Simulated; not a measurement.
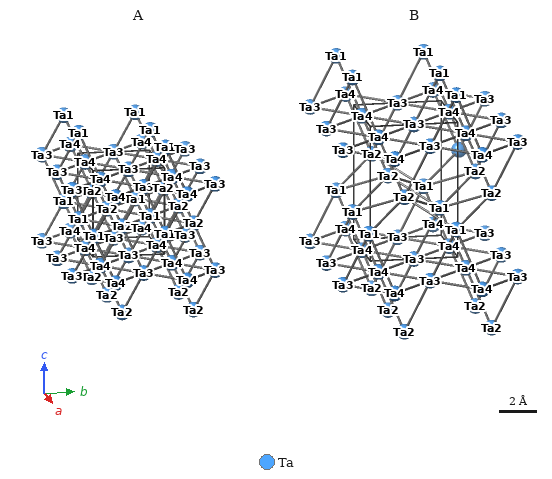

Two geometries of solid Ta (a generated structure, set up in Cmme) (coarse preliminary run), drawn at one scale. One is the start of a relaxation, the other its converged end. The picture is a ball-and-stick view of the cell of the calculation, repeated 2 × 1 × 1 with one cell outlined, seen slightly off an axis.

Method: DFT PBE, scalar-relativistic, plane waves, PAW. Settings: plane-wave cutoff 420 eV; k-point mesh 4 × 4 × 2; occupations gaussian; smearing width 0.1 eV; no spin polarisation; cell and atoms relaxed; force threshold 0.04 eV/Å; at most 70 steps.

Q: Which geometry has the lower energy?

A: Structure A is the relaxed one. The energy falls by 15.915 eV per cell of the calculation in 12 accepted moves (13 points after the start). Largest force component: 0.44 eV/Å at the start, 0.00077 eV/Å at the end. The pressure goes from −21.75 to −0.03 GPa. At 1 point the geometry stayed and the basis and grid were re-selected for the new cell (energy shift of 3.5 meV per cell of the calculation at most each time). The largest moves relative to the cell, 0.43 Å, are those of Ta1 and Ta2. Ta2 goes along −c. Cell: a = b 4.915 → 4.003 Å (−18.6 %), c 7.673 → 4.918 Å (−35.9 %), γ 90.0° → 87.3°. Volume −57.5 %. Near-neighbour distances that change, for instance: Ta1–Ta3 4.832 → 2.854 Å, Ta1–Ta2 3.728 → 2.762 Å, Ta1–Ta2 (another image) 3.725 → 2.897 Å, Ta1–Ta3 (another image) 3.610 → 2.854 Å. New near contacts form: Ta1–Ta3 (4.83 → 2.85 Å), Ta1–Ta4 (4.83 → 2.85 Å), Ta2–Ta3 (4.83 → 2.85 Å), Ta2–Ta4 (4.83 → 2.85 Å). Among the angles between lasting bonds that change: Ta2–Ta1–Ta2 137.7° → 180.0°, Ta2–Ta1–Ta3 82.4° → 59.5°, Ta2–Ta1–Ta4 139.9° → 120.5°. The space group (tolerance 0.01 Å) goes from Cmme (No. 67) to Cmmm (No. 65). The run took 45 s on 1 thread of Arm Neoverse V2, on a shared host, peak memory 0.41 GiB.

Limits of the set-up: the k-point mesh may be coarse for a cell with partly filled bands.
